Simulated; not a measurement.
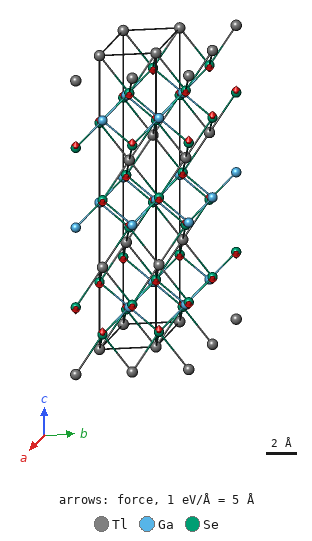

Starting geometry of solid TlGaSe2 (a generated structure, set up in R-3m) with the computed forces as red arrows. A ball-and-stick model of the conventional cell (3 times the calculation's cell), repeated 2 × 2 × 1 with one cell outlined, seen from a free direction. Lengths and directions refer to the drawn axes.

The calculation used DFT, LDA, plane waves, PAW. (plane-wave cutoff 420 eV; k-point mesh 8 × 8 × 8; occupations fermi dirac; smearing width 0.02 eV; no spin polarisation; cell and atoms relaxed; force threshold 0.005 eV/Å)

Question: What follows when this structure is relaxed?

Answer: It isn't relaxed: the largest force vector, on Se atoms, is 0.11 eV/Å. Measured relative to the changing cell, the final displacements run against the starting forces (cosine between the two patterns −1.00). Over 5 accepted moves (6 points after the start) the energy falls by 0.155 eV per cell of the calculation. The largest force component goes from 0.11 to 0.00019 eV/Å. The pressure goes from −4.74 to 0.00 GPa. At 1 point the geometry stayed and the basis and grid were re-selected for the new cell (energy shift of 1.8 meV per cell of the calculation at most each time). The largest moves relative to the cell, 0.039 Å, are those of Se atoms. Tl and Ga stay in place. The volume changes by −9.5 %, with a = b 3.886 → 3.776 Å (−2.8 %), c 23.057 → 22.084 Å (−4.2 %). Some distances before and after: Se–Tl 3.294 → 3.149 Å, Ga–Se 2.661 → 2.596 Å. The space group stays R-3m (No. 166).

The LDA relaxation behind this (4 atoms in its input) took 71 s of wall time on 2 threads of Arm Neoverse N1. Launch command: `dft run input.yaml --threads 2 --pin off --max-ram 2211MiB --backend cpu --events-out ev --progress --plain --runs-dir out`. The host was shared, and the program was a development build.
